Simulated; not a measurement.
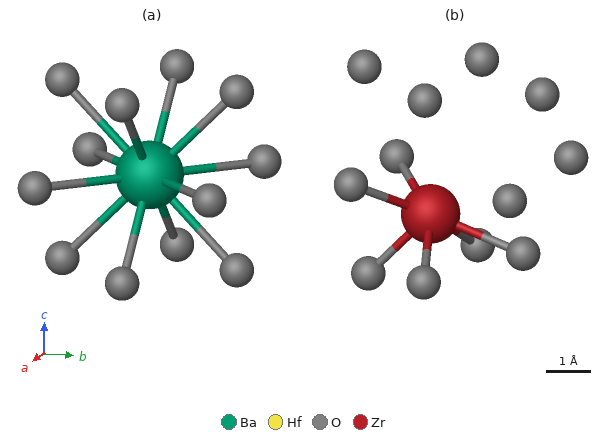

Left: perfect BaHfO3. Right: the same region with one point defect, after relaxing the atoms in a supercell of 40 sites. Style: ball-and-stick. Shown: the atoms within 3.3 Å of one point, slightly off an axis.

The calculation used an electronic-structure code, DFT, PBEsol, PAW, plane waves. (plane-wave cutoff 420 eV; k-point mesh 1 × 1 × 1; mesh shifted by (0.25, 0.25, 0.25); no spin polarisation) Fermi-Dirac smearing of 0.01 eV. The axes drawn are those of the host's conventional cell.

What kind of defect was made?

A barium atom is replaced by zirconium.

The charge state of the cell is 0.

How does the lattice respond?

In the host the Ba atom has 12 O at 2.94 Å; the Zr atom ends with 6 O at 2.14 to 2.48 Å. Of the host's atoms, an oxygen atom moves furthest from its site, by 0.58 Å. The Zr atom itself moves about 1.05 Å from where it was put, the exact value depending on how a shift of the host is counted.

Limits of the set-up: the periodic images lie only 8.3 Å apart, so the values are limited by the cell's size.

Run time: the PBEsol relaxation behind this (40 atoms in its input) needed 2.4 min of wall time on 7 threads of Arm Neoverse V2. Command: `dft run in.yaml --threads 7 --pin off --max-ram 13300MiB --runs-dir r --events-out ev --progress --plain`. The machine was shared with other jobs. The program was a development build.
